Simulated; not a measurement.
# linear Pb chain: how converged is the conductance?

Wanted: the settings that a converged conductance needs.

Calculated with an electronic-structure code; DFT PBE, plane waves, PAW; relaxation of a chain's period, in the first sound run; inputs show where later runs differ.

## 1. Starting point

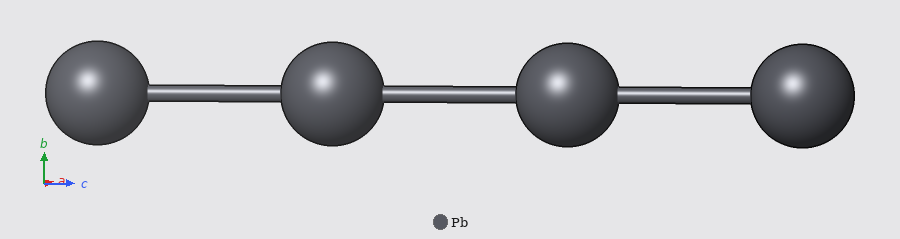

Start, viewed from the side, with the c axis across the page; lead dark grey. 1×1×3 cells are drawn. Some periodic images of atoms are drawn too.

The cell holds 1 atom: 1 Pb. Its edges and angles: a = 7.500 Å, b = 7.500 Å, c = 2.716 Å, α = 90.0°, β = 90.0°, γ = 90.0°. Vacuum lies along a and b. The structure's axis is c.

As a file:

```cif
data_structure
_symmetry_space_group_name_H-M 'P 1'
_symmetry_Int_Tables_number 1
_cell_length_a 7.5000
_cell_length_b 7.5000
_cell_length_c 2.7156
_cell_angle_alpha 90.000
_cell_angle_beta 90.000
_cell_angle_gamma 90.000
_cell_volume 152.75
loop_
_atom_site_label
_atom_site_type_symbol
_atom_site_fract_x
_atom_site_fract_y
_atom_site_fract_z
_atom_site_occupancy
Pb1 Pb 0.50000 0.50000 0.00000 1
```

## 2. Relaxing the period

Band widths follow the bond lengths, so the chain is relaxed first. The atoms and the third cell vector are free; the box across stays fixed as vacuum. Moments are seeded so that a magnetic state can form if it lies lower. A Fermi-Dirac smearing is set since the result may be a metal. The pressure printed is a third of the stress's trace over the whole box, vacuum included; only the stress along the axis is relaxed.

File input.yaml:

```yaml
crystal:
  lattice:
    - [7.5, 0.0, 0.0]
    - [0.0, 7.5, 0.0]
    - [0.0, 0.0, 2.7156]
  atoms:
    - { symbol: Pb, position: [0.5, 0.5, 0.0], spin: 0.5 }
magnetization:
  spin_polarized: true
kpoints:
  mp_grid: { grid: [1, 1, 30] }
scf:
  occupations: { method: fermi_dirac, width: 0.05 }
hamiltonian:
  xc: pbe
relax:
  cell: { fix: [a, b, alpha, beta, gamma] }
  max_steps: 60
```

Command:

```
> dft run input.yaml --threads 4 --pin off --max-ram 8192MiB --backend cpu --events-out ev --progress --plain --runs-dir out
```

Numbers of over 12 decimals in the logs are rounded to 6 here.

The log of the run:

```text
Engine: dft, aarch64-unknown-linux-gnu
Pseudopotentials: kind: paw
Pseudopotential: Pb, paw, valence charge 14, recommended cutoff 420 eV (normal), Pb.paw
Functional definition: PBE
  parameter kappa = 0.804
  parameter beta = 0.066725
  exchange = pbe_x(kappa = kappa, mu = beta*pi^2/3)
  correlation = pbe_c(beta = beta)
Crystal: 1 atoms, lattice volume = 152.752 Å³
Basis set: ecut = 420 eV, 3033 PW (Γ), exchange–correlation on 108×108×40 points (8 copies of the dense FFT grid, shifted against one another)
Bands: 12, of which v1, the nominal top of the filled ones, is band 7 counted from 1 (6 counted from 0)
Symmetry: 16 space group operations
Space group: P4/mmm (ITA 123), of the structure as read, at distance tolerance 5.3e-5 Å
Magnetic group: BNS 123.339 (UNI 999), of the structure as read, at distance tolerance 5.3e-5 Å
k-points: 16 of 30
Non-local potential: Pb, projectors of the file, l = 0: 2, l = 1: 2, l = 2: 2, l = 3: 2
PAW form: soft (Blöchl's): semilocal exchange-correlation on the pseudo side does not see the compensation charge
PAW one-centre angular grid: Pb, 590 points (default); XC on 64 Gauss nodes
Initial density: superposition of atomic densities (neutral atoms: chi_scale 0, normalization atom)
Starting moments: Σ|m| = 0.5 μB on 1 of 1 site
Initial wavefunctions: pseudopotential atomic-orbital guess
Functional: x = pbe(κ = 0.804, μ = 0.219515), c = pbe(β = 0.066725)
iter 1 solved again at ethr=9.64e-4 eV; its pass at ethr=3.10e-3 eV (dr2=1.35e-1 eV) is discarded
SCF iter   1: F=—  HF=-11905.022315 eV  |F-HF|=—  |Δ(HF+E_count)|=         —  Δρ=9.67e-3 (↑9.67e-3 ↓8.80e-3)  dr2=1.36e-1  dr2_m=1.03e-1  M=0.059 μB ∫|m|=0.059 μB  β_m=0.30  ethr=9.64e-4  ⟨swp⟩=1.2  Hψ=3400  notcnv=0
preconditioner: auto → none  [insulator: Δε(μ)=0.178 eV  Ē_g=7.135 eV  σ=0.050 eV  W_gap=0.51  n_scr=12 (ndim 8)  ℏωp=5.0 eV  f_vac=0.596  D(μ)=0.93/eV (n_scr^D=4)  ε∞_Penn≈1.5]
SCF iter   2: F=—  HF=-11905.000939 eV  |F-HF|=—  |Δ(HF+E_count)|=   2.14e-2  Δρ=6.67e-3 (↑6.67e-3 ↓6.22e-3)  dr2=4.97e-2  dr2_m=5.17e-2  M=0.048 μB ∫|m|=0.048 μB  β_m=0.30  ethr=9.64e-4  ⟨swp⟩=2.2  Hψ=472  notcnv=0
SCF iter   3: F=—  HF=-11904.990060 eV  |F-HF|=—  |Δ(HF+E_count)|=   1.09e-2  Δρ=4.46e-3 (↑4.20e-3 ↓4.46e-3)  dr2=8.03e-4  dr2_m=2.60e-2  M=0.040 μB ∫|m|=0.040 μB  β_m=0.30  ethr=3.55e-4  ⟨swp⟩=3.2  Hψ=786  notcnv=0
SCF iter   4: F=—  HF=-11904.993681 eV  |F-HF|=—  |Δ(HF+E_count)|=   3.62e-3  Δρ=3.12e-3 (↑3.00e-3 ↓3.12e-3)  dr2=1.67e-4  dr2_m=1.30e-2  M=0.033 μB ∫|m|=0.033 μB  β_m=0.30  ethr=5.73e-6  ⟨swp⟩=1.6  Hψ=449  notcnv=0
SCF iter   5: F=—  HF=-11904.995570 eV  |F-HF|=—  |Δ(HF+E_count)|=   1.89e-3  Δρ=2.18e-3 (↑2.15e-3 ↓2.18e-3)  dr2=1.59e-6  dr2_m=6.56e-3  M=0.027 μB ∫|m|=0.027 μB  β_m=0.30  ethr=1.20e-6  ⟨swp⟩=2.3  Hψ=564  notcnv=0
SCF iter   6: F=—  HF=-11904.996504 eV  |F-HF|=—  |Δ(HF+E_count)|=   9.34e-4  Δρ=1.54e-3 (↑1.54e-3 ↓1.54e-3)  dr2=5.79e-8  dr2_m=3.31e-3  M=0.022 μB ∫|m|=0.023 μB  β_m=0.30  ethr=1.13e-8  ⟨swp⟩=2.6  Hψ=652  notcnv=0
SCF iter   7: F=—  HF=-11904.996996 eV  |F-HF|=—  |Δ(HF+E_count)|=   4.92e-4  Δρ=1.09e-3 (↑1.09e-3 ↓1.09e-3)  dr2=2.23e-8  dr2_m=1.67e-3  M=0.019 μB ∫|m|=0.019 μB  β_m=0.30  ethr=4.13e-10  ⟨swp⟩=3.7  Hψ=828  notcnv=0
Mixer restart at iter 7: flushing history
spin-set hold released at iteration 7 (site moments contracting): the magnetisation degrees of freedom join the quasi-Newton model from the next iteration; the mixer history was flushed
SCF iter   8: F=—  HF=-11904.997259 eV  |F-HF|=—  |Δ(HF+E_count)|=   2.63e-4  Δρ=7.78e-4 (↑7.78e-4 ↓7.78e-4)  dr2=1.19e-8  dr2_m=8.47e-4  M=0.015 μB ∫|m|=0.015 μB  β_m=0.65  ethr=1.59e-10  ⟨swp⟩=3.2  Hψ=740  notcnv=0
SCF iter   9: F=—  HF=-11904.997586 eV  |F-HF|=—  |Δ(HF+E_count)|=   3.27e-4  Δρ=4.04e-5 (↑4.04e-5 ↓4.04e-5)  dr2=2.11e-10  dr2_m=2.28e-6  M=0.005 μB ∫|m|=0.005 μB  β_m=0.82  ethr=8.48e-11  ⟨swp⟩=3.9  Hψ=916  notcnv=0
SCF iter  10: F=—  HF=-11904.997594 eV  |F-HF|=—  |Δ(HF+E_count)|=   7.80e-6  Δρ=2.15e-5 (↑2.15e-5 ↓2.15e-5)  dr2=5.59e-11  dr2_m=6.46e-7  M=0.003 μB ∫|m|=0.003 μB  β_m=0.91  ethr=1.50e-12  ⟨swp⟩=5.3  Hψ=1270  notcnv=0
SCF iter  11: F=—  HF=-11904.997598 eV  |F-HF|=—  |Δ(HF+E_count)|=   4.35e-6  Δρ=7.83e-7 (↑7.83e-7 ↓6.09e-7)  dr2=5.23e-10  dr2_m=5.77e-10  M=0.000 μB ∫|m|=0.000 μB  β_m=0.96  ethr=1.00e-12  ⟨swp⟩=5.3  Hψ=1286  notcnv=0
SCF iter  12: F=-11904.997598 eV  HF=-11904.997598 eV  |F-HF|=5.49e-10  |Δ(HF+E_count)|=   2.51e-9  Δρ=3.37e-7 (↑2.85e-7 ↓3.37e-7)  dr2=6.15e-10  dr2_m=1.11e-11  M=0.000 μB ∫|m|=0.000 μB  ethr=1.00e-12  ⟨swp⟩=3.4  Hψ=980  notcnv=0
WARN: the starting moments were not kept: the SCF closed with an absolute magnetisation of 8.0e-6 μB, where they sum to 0.5 μB in size (1 site). That is at most 0.1 of that sum. Measured as dr2_m measures the in/out step, that magnetisation stands 3.7e-12 eV from none, at or under the dr2_threshold of 1.0e-7 eV: it is no larger than a step whose dr2_m would equal this threshold. The system may hold no moment; this SC [...]
SCF 1 converged in 12 iterations: F = -11904.997598 eV  dr2 = 6.15e-10
  greatest PAW one-centre occupation: 0.979 electrons in one spin orbital (limit 2), on the Pb atom at site 0 (counted from 0), in its partial waves of l = 2
relax step   1: F+E_penalty+E_count = -11904.99759809 eV  Δ(F+E_penalty+E_count) = +0.000e0 eV  max|allowed force component| = 0.000e0 eV/Å  Δτ_max = 0.0000 Å  P = +1.337 GPa  Ω = 152.752 Å³  fix = [a, b, alpha, beta, gamma]  reactions: a +0.290, b +0.290 GPa  (12 SCF iters, dr2 threshold 1.00e-7 eV, accepted)
Crystal: 1 atoms, lattice volume = 160.199 Å³
Basis set: ecut = 420 eV, 3145 PW (Γ), exchange–correlation on 108×108×40 points (8 copies of the dense FFT grid, shifted against one another)
Initial density: handed on by an earlier stage of this run
Starting moments: Σ|m| = 0.5 μB on 1 of 1 site; this step starts from the density that it was given
Initial wavefunctions: those handed on with the density
iter 1 solved again at ethr=1.75e-5 eV; its pass at ethr=3.10e-3 eV (dr2=2.45e-3 eV) is discarded
SCF iter   1: F=—  HF=-11905.079593 eV  |F-HF|=—  |Δ(HF+E_count)|=         —  Δρ=6.10e-4 (↑6.10e-4 ↓5.77e-4)  dr2=2.60e-3  dr2_m=1.39e-4  M=-0.008 μB ∫|m|=0.008 μB  β_m=0.30  ethr=1.75e-5  ⟨swp⟩=1.8  Hψ=3478  notcnv=0
preconditioner: auto → none  [insulator: Δε(μ)=0.215 eV  Ē_g=17.741 eV  σ=0.050 eV  W_gap=0.67  n_scr=12 (ndim 8)  ℏωp=11.0 eV  f_vac=0.623  D(μ)=1.34/eV (n_scr^D=8)  ε∞_Penn≈1.4]
[...]
iter 5 did not close the SCF: its close was put off for a magnetic moment that had not settled (scf_convergence_deferred on its scf_iter line)
SCF iter   5: F=-11905.084600 eV  HF=-11905.084600 eV  |F-HF|=4.90e-8  |Δ(HF+E_count)|=   1.58e-7  Δρ=4.30e-6 (↑3.72e-6 ↓4.30e-6)  dr2=9.86e-8  dr2_m=7.11e-9  M=-0.000 μB ∫|m|=0.000 μB  β_m=0.79  ethr=7.14e-10  ⟨swp⟩=4.3  Hψ=1209  notcnv=0
iter 6 did not close the SCF: its close was put off for a magnetic moment that had not settled (scf_convergence_deferred on its scf_iter line)
SCF iter   6: F=-11905.084600 eV  HF=-11905.084600 eV  |F-HF|=4.17e-9  |Δ(HF+E_count)|=   1.94e-9  Δρ=1.64e-6 (↑1.17e-6 ↓1.64e-6)  dr2=4.89e-9  dr2_m=2.42e-9  M=-0.000 μB ∫|m|=0.000 μB  β_m=0.89  ethr=7.05e-10  ⟨swp⟩=2.0  Hψ=1293  notcnv=0
iter 7 did not close the SCF: its close was put off for a magnetic moment that had not settled (scf_convergence_deferred on its scf_iter line)
SCF iter   7: F=-11905.084600 eV  HF=-11905.084600 eV  |F-HF|=7.89e-10  |Δ(HF+E_count)|=   1.09e-8  Δρ=5.19e-7 (↑5.19e-7 ↓5.11e-7)  dr2=1.33e-10  dr2_m=3.65e-10  M=-0.000 μB ∫|m|=0.000 μB  β_m=0.95  ethr=3.50e-11  ⟨swp⟩=1.8  Hψ=1140  notcnv=0
SCF iter   8: F=-11905.084600 eV  HF=-11905.084600 eV  |F-HF|=1.64e-11  |Δ(HF+E_count)|=   1.85e-9  Δρ=7.19e-8 (↑6.05e-8 ↓7.19e-8)  dr2=2.39e-12  dr2_m=6.01e-12  M=-0.000 μB ∫|m|=0.000 μB  ethr=1.00e-12  ⟨swp⟩=1.0  Hψ=1171  notcnv=0
the starting moments were not kept: the SCF closed with an absolute magnetisation of 9.3e-6 μB, where they sum to 0.5 μB in size (1 site). That is at most 0.1 of that sum. Measured as dr2_m measures the in/out step, that magnetisation stands 8.3e-12 eV from none, at or under the dr2_threshold of 1.0e-7 eV: it is no larger than a step whose dr2_m would equal this threshold.
SCF 3 converged in 8 iterations: F = -11905.084600 eV  dr2 = 2.39e-12
relax step   3: F+E_penalty+E_count = -11905.08460008 eV  Δ(F+E_penalty+E_count) = -5.375e-3 eV  max|allowed force component| = 0.000e0 eV/Å  Δτ_max = 0.0000 Å  P = +0.311 GPa  Ω = 161.922 Å³  energy of the carried Pulay correction = -2.682e-4 eV  fix = [a, b, alpha, beta, gamma]  reactions: a +0.283, b +0.283 GPa  (8 SCF iters, dr2 threshold 1.00e-7 eV, accepted)
[...]
relax step   4: F+E_penalty+E_count = -11905.08720929 eV  Δ(F+E_penalty+E_count) = -2.609e-3 eV  max|allowed force component| = 0.000e0 eV/Å  Δτ_max = 0.0000 Å  P = +0.186 GPa  Ω = 164.197 Å³  energy of the carried Pulay correction = -3.313e-4 eV  fix = [a, b, alpha, beta, gamma]  reactions: a +0.277, b +0.277 GPa  (8 SCF iters, dr2 threshold 1.00e-7 eV, accepted)
Initial wavefunctions: pseudopotential atomic-orbital guess (no wavefunctions were taken with the density)
iter 1 solved again at ethr=4.55e-7 eV; its pass at ethr=3.10e-3 eV (dr2=6.36e-5 eV) is discarded
SCF iter   1: F=—  HF=-11905.087482 eV  |F-HF|=—  |Δ(HF+E_count)|=         —  Δρ=2.06e-5 (↑2.06e-5 ↓2.06e-5)  dr2=5.03e-7  dr2_m=1.70e-12  M=-0.000 μB ∫|m|=0.000 μB  β_m=0.30  ethr=4.55e-7  ⟨swp⟩=3.1  Hψ=3816  notcnv=0
preconditioner: auto → none  [insulator: Δε(μ)=0.245 eV  Ē_g=17.510 eV  σ=0.050 eV  W_gap=0.78  n_scr=12 (ndim 8)  ℏωp=10.8 eV  f_vac=0.620  D(μ)=1.39/eV (n_scr^D=8)  ε∞_Penn≈1.4]
SCF iter   2: F=—  HF=-11905.087483 eV  |F-HF|=—  |Δ(HF+E_count)|=   1.01e-6  Δρ=1.38e-5 (↑1.38e-5 ↓1.38e-5)  dr2=1.95e-7  dr2_m=1.23e-12  M=-0.000 μB ∫|m|=0.000 μB  β_m=0.53  ethr=3.59e-9  ⟨swp⟩=2.6  Hψ=627  notcnv=0
SCF iter   3: F=—  HF=-11905.087487 eV  |F-HF|=—  |Δ(HF+E_count)|=   4.42e-6  Δρ=2.44e-6 (↑2.44e-6 ↓2.44e-6)  dr2=5.77e-9  dr2_m=3.12e-13  M=-0.000 μB ∫|m|=0.000 μB  β_m=0.56  ethr=1.40e-9  ⟨swp⟩=3.0  Hψ=622  notcnv=0
SCF iter   4: F=—  HF=-11905.087488 eV  |F-HF|=—  |Δ(HF+E_count)|=   8.81e-7  Δρ=2.98e-7 (↑2.94e-7 ↓2.98e-7)  dr2=1.69e-10  dr2_m=1.12e-13  M=-0.000 μB ∫|m|=0.000 μB  β_m=0.63  ethr=4.12e-11  ⟨swp⟩=3.0  Hψ=674  notcnv=0
SCF iter   5: F=—  HF=-11905.087495 eV  |F-HF|=—  |Δ(HF+E_count)|=   7.25e-6  Δρ=6.24e-8 (↑6.10e-8 ↓6.24e-8)  dr2=1.75e-11  dr2_m=4.28e-14  M=-0.000 μB ∫|m|=0.000 μB  β_m=0.66  ethr=1.21e-12  ⟨swp⟩=3.8  Hψ=740  notcnv=0
SCF iter   6: F=-11905.087495 eV  HF=-11905.087495 eV  |F-HF|=4.91e-11  |Δ(HF+E_count)|=  5.20e-10  Δρ=1.71e-8 (↑1.66e-8 ↓1.71e-8)  dr2=1.53e-12  dr2_m=1.77e-14  M=-0.000 μB ∫|m|=0.000 μB  ethr=1.00e-12  ⟨swp⟩=5.3  Hψ=1298  notcnv=0
the starting moments were not kept: the SCF closed with an absolute magnetisation of 5.6e-7 μB, where they sum to 0.5 μB in size (1 site). That is at most 0.1 of that sum. Measured as dr2_m measures the in/out step, that magnetisation stands 1.8e-14 eV from none, at or under the dr2_threshold of 1.0e-11 eV: it is no larger than a step whose dr2_m would equal this threshold.
SCF 5 converged in 6 iterations: F = -11905.087495 eV  dr2 = 1.53e-12
relax step   5: F+E_penalty+E_count = -11905.08749513 eV  Δ(F+E_penalty+E_count) = -2.858e-4 eV  max|allowed force component| = 0.000e0 eV/Å  Δτ_max = 0.0000 Å  P = +0.186 GPa  Ω = 164.197 Å³  fix = [a, b, alpha, beta, gamma]  reactions: a +0.277, b +0.277 GPa  stress off target by 2.90e-3 GPa on what of the cell is left free  SCF on the basis re-selected at this cell (its energy is not comparable with the rows above)  (6 SCF iters)
basis re-selected at this cell: Δ(F+E_penalty+E_count) = -2.858e-4 eV, ΔP = +0.000 GPa vs the last step (what re-selecting the basis moved, of the pressure what is left beyond the Pulay correction that the steps carried, after the strain that the cell walked since its last selection, with what the two solves' SCF thresholds leave and, on support functions, any second-order correction that the steps lacked; it is no measure of the basis error at this ecutwfc). This SCF's stress stands 2.90e-3 GPa from its target on what of the cell is left free (relax.cell.stress_tol is 5.00e-2 GPa) and its largest allowed force component is 0.00e0 eV/Å (relax.f_tol is 1.00e-2 eV/Å): [rest of the remark cut]
SCF converged after 6 iterations
Magnetization: -0.0000 μB (7.0000 up, 7.0000 down)
Absolute magnetization: 0.0000 μB (∫|ρ↑−ρ↓|, with the PAW one-centre terms)
Spin contamination: 0.0000 ħ² per cell (⟨S²⟩ above its minimum at these occupations)
Per-site moments (μB) at R_I (Å): [(-1.641340242393935e-7, 1.204115)]
Free energy (F): -11905.087495 eV
Harris-Foulkes:  -11905.087495 eV  (|F-HF|=4.91e-11)
Internal energy: -11905.075672 eV  (E = F + TS)
E sigma→0 (E₀):  -11905.081584 eV
Entropy (-TS):   -0.011823 eV (-11.823 meV/atom)
Fermi energy:    -1.293028 eV
--- Per-component energies (eV) ---
  E_band       = -203.963844
  E_kinetic    = 288.437205
  E_local      = -2525.919901  (includes V_loc(G=0)·N_el)
  E_nonlocal   = 349.482322
  E_hartree    = 1074.962934
  E_xc         = -219.146753
  E_vxc        = -130.238161  (∫ρ·V_xc dr)
  E_paw        = -10406.067035  (= ΣΔE_a)
  E_vpaw       = -335.651219  (= ΣTr[D̂ρ^β])
  E_aug_tail   = 0.000048  (compensation charges beyond the density's cutoff)
  E_ewald      = -466.824492
  E_smearing   = -0.011823  (= −TS)
  E_closure    = -0.000000  (closes the sum)
  Σ components = -11905.087495   (vs F -11905.087495, Δ=0.00e0)
--- Forces (eV/Å), atoms counted from 1 ---
  atom   1  Pb    -0.00000000     0.00000000     0.00000000
  max |Σ_I F_I| component: 3.16e-29 eV/Å
--- Stress (GPa, compression-positive) ---
        0.277297      -0.000000       0.000000
       -0.000000       0.277297      -0.000000
        0.000000      -0.000000       0.002905
  P = ⅓ Tr σ = 0.1858 GPa (1.858 kbar)
--- Relaxed structure (4 steps of the walk, 4 accepted, 1 SCFs on fresh bases) ---
  F+E_penalty+E_count = -11905.08749513 eV   max|allowed force component| = 0.000e0 eV/Å   (the final SCF, on the basis selected at the relaxed cell)
  cell:  # Å, volume = 164.1975 Å³
    - [7.5, 0, 0]
    - [0, 7.5, 0]
    - [0, 0, 2.919066]
  atoms:
    - { symbol: Pb, position: [0.5, 0.5, 0.0] }
```

Wall time 6.2 s (4 threads of Arm Neoverse V2, shared host); peak memory 0.41 GiB.

Relaxation path:

| step | energy less that of the first step (eV) | largest force component (eV/Å) | pressure (GPa) | volume (Å³) |
| --- | --- | --- | --- | --- |
| 1 | 0.0000 | 0.0000 | 1.34 | 152.75 |
| 2 | -0.0816 | 0.0000 | 0.41 | 160.20 |
| 3 | -0.0870 | 0.0000 | 0.31 | 161.92 |
| 4 | -0.0896 | 0.0000 | 0.19 | 164.20 |
| 5* | -0.0899 | 0.0000 | 0.19 | 164.20 |

Relaxation steps marked * repeat the geometry before them on a plane-wave basis chosen anew for their cell, so energy and pressure can jump there.

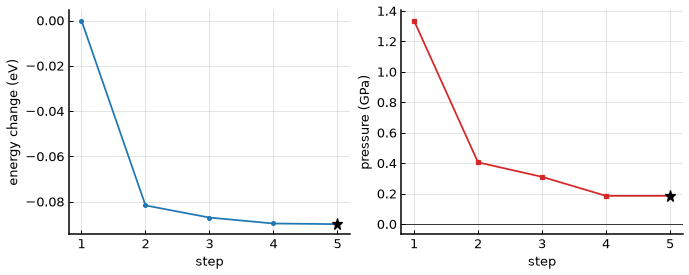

Energy and pressure along the relaxation. Stars mark steps on a basis chosen anew.

| cell as run | before | after | change |
| --- | --- | --- | --- |
| c (Å) | 2.716 | 2.919 | +7.5 % |

The relaxed structure:

```
Pb
1.0
     7.50000    0.00000    0.00000
     0.00000    7.50000    0.00000
     0.00000    0.00000    2.91907
Pb
1
Direct
  0.50000 0.50000 0.00000
```

This step gave:

- energy at zero smearing: -11905.0816 eV
- cell length along the wire: 2.919 Å

The cell's length comes to 2.919 Å with no moment.

(Continued in part 2 of 4.)

[Logs are printed without paths, hosts, clocks, repeated set-up lines and the standing remarks that a program may print on its own settings, such as how far it seeks lower states.]

[Hosts, paths, dates, database ids (printed as entryN), source tags and the programs' standing remarks are cut or masked in the printed files.]
